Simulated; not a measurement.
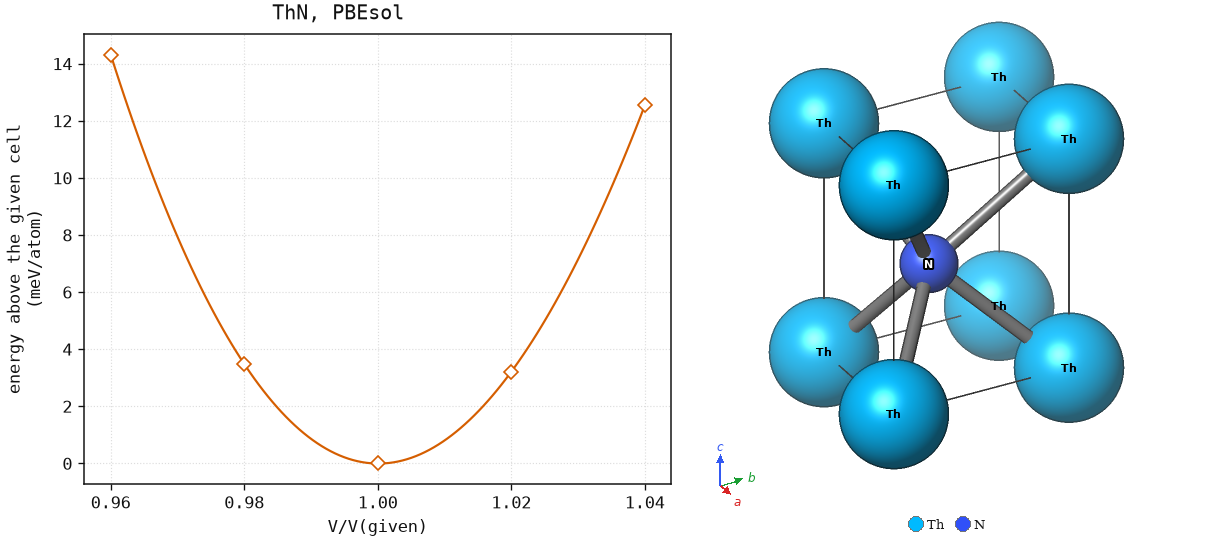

The plot gives the computed energy above the given cell against V/V(given) for ThN, space group P-6m2 (No. 187) (cell built by us, not taken from a database). The conventional cell is drawn beside the plot.

Structure:
```
CELL_PARAMETERS angstrom
3.45124 0.00000 0.00000
-1.72562 2.98887 0.00000
0.00000 0.00000 3.23599
ATOMIC_POSITIONS crystal
Th 0.00000 0.00000 0.00000
N 0.66667 0.33333 0.50000
```

How it was computed, with an electronic-structure code: plane-wave density functional theory, PAW datasets, Gaussian smearing 0.05 eV: equation of state, the given cell scaled in volume with shape and atoms relaxed at each volume (as far as symmetry leaves them free); third-order Birch-Murnaghan fit. Level: PBEsol, no spin polarisation.

```csv
setting,value
PAW set,soft_2
wave cutoff,420 eV
k mesh,10×10×10
symmetry use,detected
```

V(given) is 16.69 Å³/atom.

This calculation gives: equilibrium volume 16.69 Å³/atom and bulk modulus 161 GPa.

Now N is replaced by Sb on all its sites, which gives ThSb in the same structure. The second calculation uses k mesh 8×8×8. Predict the effect.

The equilibrium volume rises from 16.69 to 31.25 Å³/atom (+87 %) and the bulk modulus falls from 161 to 75 GPa (−53 %).

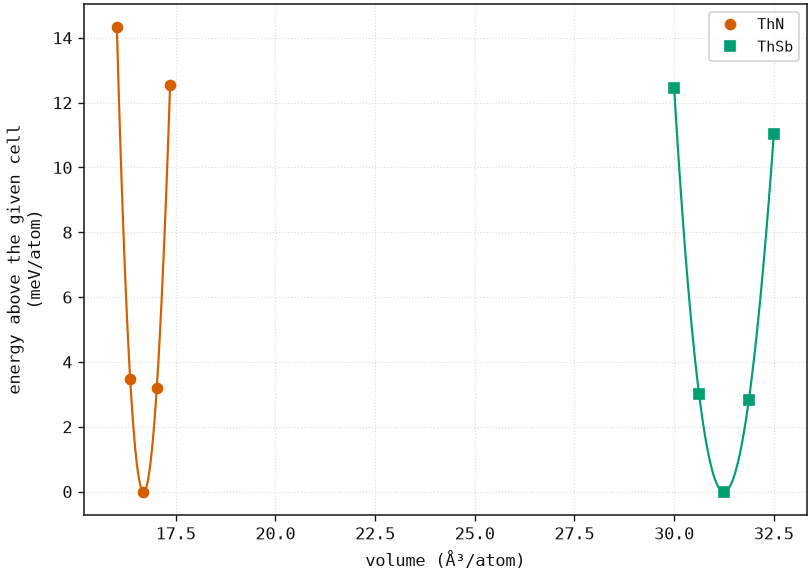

The two results together.

V0 and the bulk modulus come from third-order Birch–Murnaghan fits.

Wall times with 2 atoms in the input, where recorded: PBEsol single point (2 runs), 12 to 17 s each; PBEsol fixed-volume relaxation (8 runs), 14 to 17 s each. They ran on 4 threads (processor not recorded). Launch command: `dft run input.yaml --threads 4 --pin off --max-ram 4096MiB --backend cpu --events-out ev --progress --plain --runs-dir out`. This isn't a like-for-like benchmark. The program was a development build.
